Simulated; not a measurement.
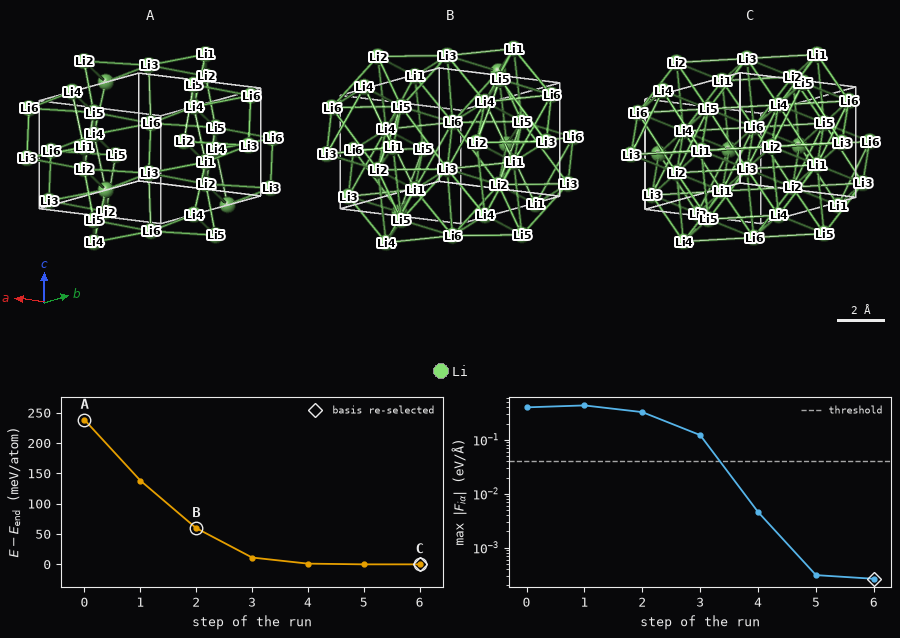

Frames of a relaxation of crystalline Li (a generated structure, set up in P6_3/mcm) (coarse preliminary run), marked on the history of the run. Style: ball-and-stick. Shown: the cell of the calculation, from a free direction.

These are results of an electronic-structure code, DFT PBE, scalar-relativistic, plane waves, PAW, not measurements. Set-up: plane-wave cutoff 420 eV; k-point mesh 6 × 6 × 4; occupations gaussian; smearing width 0.1 eV; no spin polarisation; cell and atoms relaxed; force threshold 0.04 eV/Å; at most 70 steps.

Describe the path.

Answer. The energy falls by 238 meV per atom in 5 accepted moves (6 points after the start). Largest force component: 0.4 eV/Å at the start, 0.00026 eV/Å at the end. Pressure: 1.60 GPa at the start and −0.10 GPa at the end. The SCF was repeated once at an unchanged geometry on a basis and grid sized afresh for the cell, which shifted the energy by less than 0.05 meV per atom at most. The largest moves relative to the cell, 0.63 Å, are those of Li1, Li2, Li3, Li4, Li5 and Li6. Li1 goes along −a. The drawn cell changes as follows: a = b 5.577 → 5.305 Å (−4.9 %), c 4.913 → 5.026 Å (+2.3 %); the volume changes by −7.4 %. Some distances before and after: Li1–Li2 4.364 → 3.063 Å, Li1–Li4 2.515 → 3.073 Å, Li1–Li5 3.519 → 3.073 Å, Li1–Li2 (another image) 2.827 → 3.063 Å. Bond angles that change, for instance: Li4–Li1–Li4 155.3° → 109.7°, Li2–Li1–Li2 161.0° → 120.0°, Li2–Li1–Li3 101.0° → 60.0°. The space group (tolerance 0.01 Å) goes from P6_3/mcm (No. 193) to P6_3/mmc (No. 194). Cost: 11 s on 1 thread of Intel(R) Xeon(R) 6975P-C (Granite Rapids), with other jobs on the host, peak memory 0.41 GiB. Energy changes below include the shifts from bases selected anew. From step 0 to 2: Li atoms move most (0.39 Å), volume +3.2 %, energy −179 meV per atom. From step 2 to 6: Li atoms move most (0.25 Å), volume −10.3 %, energy −59.7 meV per atom.

```csv
step,"E − E(0), meV/atom","largest force component, eV/Å","pressure, GPa","volume, Å³/atom",note
0,0.00,0.4011,1.60,22.056,
1,-100.15,0.4356,0.30,22.625,
2,-178.70,0.3273,-0.68,22.752,
3,-227.18,0.1225,-1.00,22.163,
4,-237.26,0.0046,-0.49,21.046,
5,-238.44,0.0003,-0.10,20.415,
6,-238.43,0.0003,-0.10,20.415,"same geometry, new basis"
```
